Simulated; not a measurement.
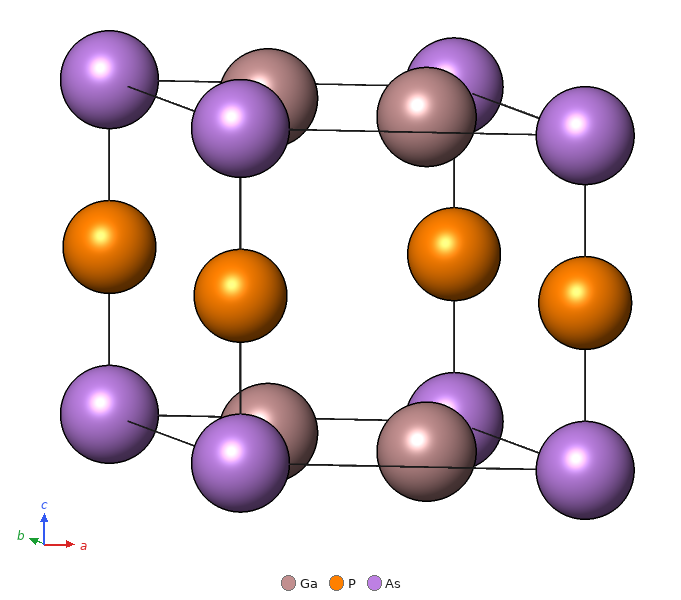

View slightly off an axis, drawn as a spheres-only model. The parallelepiped is the simulation cell.

```yaml
crystal:
  lattice:
    - [4.95172, 0.00000, 0.00000]
    - [-2.47586, 4.28831, 0.00000]
    - [0.00000, 0.00000, 4.81878]
  atoms:
    - { symbol: Ga, position: [0.33333, 0.66667, 0.00000] }
    - { symbol: Ga, position: [0.66667, 0.33333, 0.00000] }
    - { symbol: P, position: [0.00000, 0.00000, 0.50000] }
    - { symbol: As, position: [0.00000, 0.00000, 0.00000] }
```

The calculation used DFT PBE, scalar-relativistic, plane waves, PAW, with a 420 eV plane-wave basis, the zone sampled with 12×12×10 points, Gaussian smearing of 0.1 eV, no spin polarisation.

### What charge does Bader's analysis assign to each element?

Ga +0.32 e; As -0.19 e; P -0.45 e.

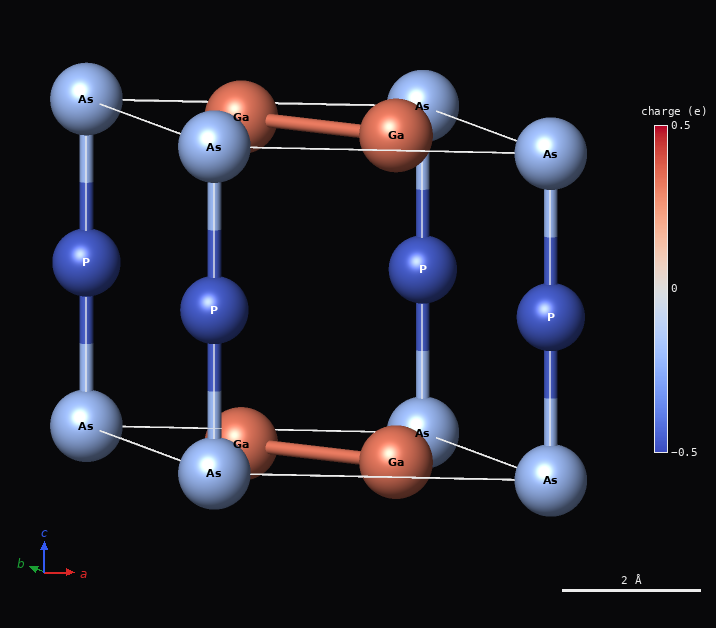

The atoms coloured by those charges.

Its origin is a random cell made by a generator, so it need not be a real form of the compound. Earlier steps of the study may have refined or changed the cell and positions. It went into a calculation with the program.

Time and hardware: the PBE single point behind this (4 atoms in its input) took 94 s of wall time on one thread of Intel Xeon Platinum 8259CL (Skylake/Cascade Lake), with a peak memory of 0.74 GiB. The host was shared with other jobs. The program was a development build.
